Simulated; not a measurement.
BaGaGeH (space group P3m1, No. 156). Coordinates: the end point of a relaxation (final pressure about -2.5 GPa) with DFT, PAW plane waves, r2scan; the starting structure was generated, so it need not be a known form of this composition.

```xyz
4
Lattice="4.4225 0.0000 0.0000 -2.2112 3.8300 0.0000 0.0000 0.0000 5.3093" Properties=species:S:1:pos:R:3 pbc="T T T"
Ba    0.0000    0.0000    5.3087
Ga    0.0000    2.5533    2.9098
Ge    2.2112    1.2767    2.3589
H     0.0000    2.5533    4.6330
```

Describe the stacking along c, with columns A (0, 0), B (1/3, 2/3), C (2/3, 1/3) of the hexagonal mesh.

Ba(A) – Ge(C) – Ga(B) – H(B) (four layers in 5.31 Å).

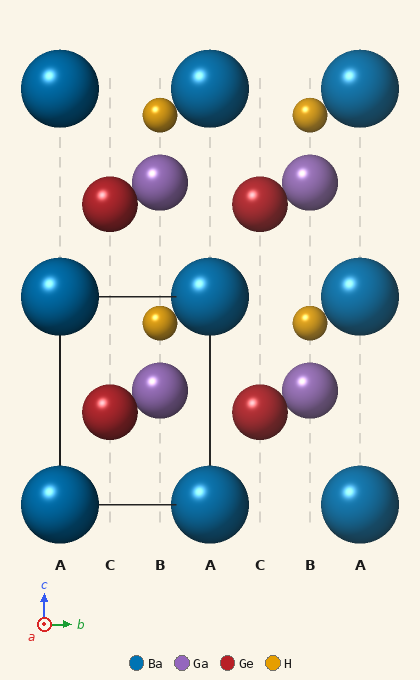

The picture looks along a close-packed row of the hexagonal mesh; c points upwards. The dashed lines mark the three columns A (0, 0), B (1/3, 2/3) and C (2/3, 1/3). The sequence starts with the first layer at or above the cell's origin.

Timing: the run behind this (4 atoms in its input) needed 87 s (wall time) on 2 threads of Arm Neoverse V1, with a peak memory of 0.64 GiB. The host was shared with other jobs. The program was a development build.
